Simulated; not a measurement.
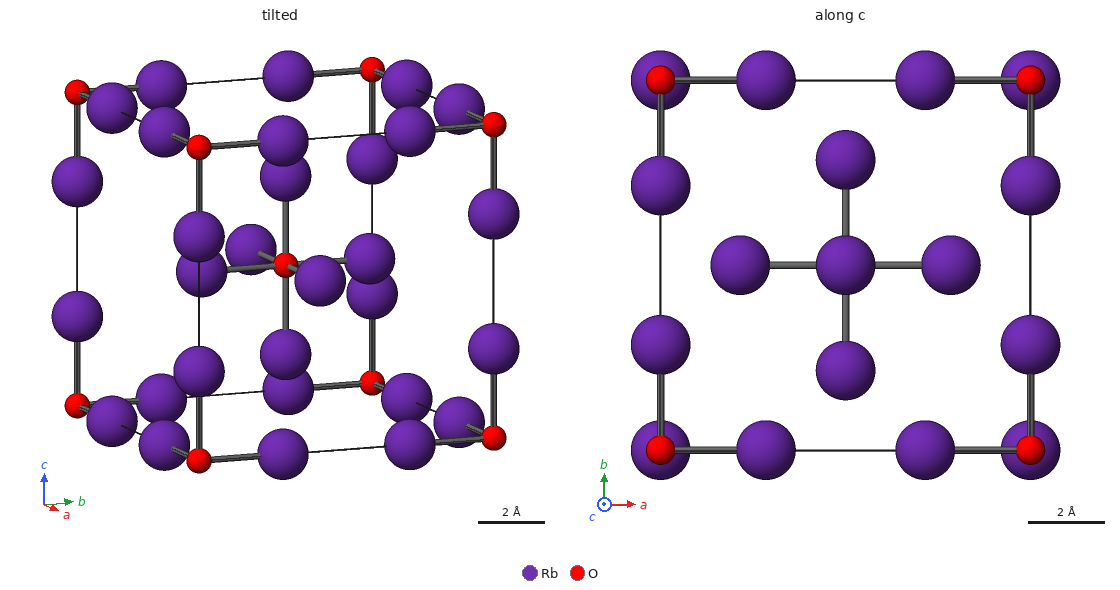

We look at a ball-and-stick model of the crystal slightly off an axis and along the c axis. The parallelepiped is the conventional unit cell. Cell: a = 9.81 Å, b = 9.81 Å, c = 9.81 Å, α = 90.00°, β = 90.00°, γ = 90.00°.

The structure comes from a structure type filled with these elements by a generator (whether the compound takes this form wasn't checked). Earlier steps of the study may have refined or changed the cell and positions. It was run through an electronic-structure code as a DFT input.

What structure is drawn here?

It has the composition Rb$_{6}$O. Its lattice is body-centred cubic, its space group Im-3m (No. 229). Cell content 12 Rb, 2 O; Z = 2. About every Rb there is one O at about 2.8 Å. The neighbours of O are six Rb in an octahedral arrangement at about 2.8 Å. The bonds build separate Rb6O groups.

Computational set-up: DFT PBE, scalar-relativistic, plane waves, PAW, a basis cut at 420 eV, k-points about 0.15 Å⁻¹ apart, Gaussian smearing of 0.1 eV, no spin polarisation.

What is the electronic character?

A metal: bands cross the Fermi level.

State the Bader charges by element.

Rb +0.24 e; O -1.46 e.

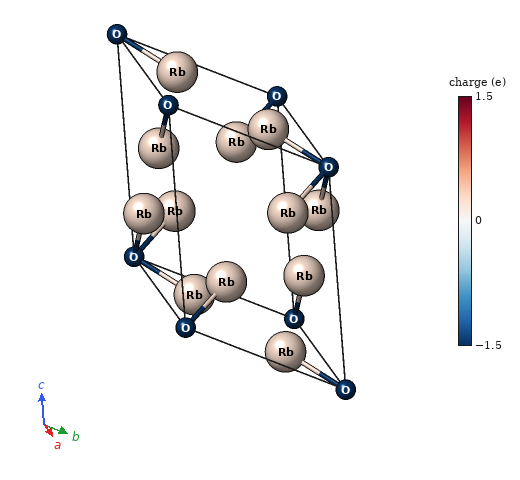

The atoms coloured by those charges. The run's cell of 7 atoms is drawn, so axes and origin can differ from the first picture.

Is this an equilibrium geometry for the method given?

Yes. All forces vanish to within 0.01 eV/Å. The pressure is 0.0 GPa, close to zero.

Run time: the PBE single point behind this (7 atoms in its input) took 3.3 min of wall time on one thread of Arm Neoverse N1, with a peak memory of 1.2 GiB. Launch command: `dft run input.yaml --threads 1 --pin off --max-ram 2048MiB --backend cpu --events-out ev --progress --plain --runs-dir out`. The host was shared, so the time is rough. The program was a development build.
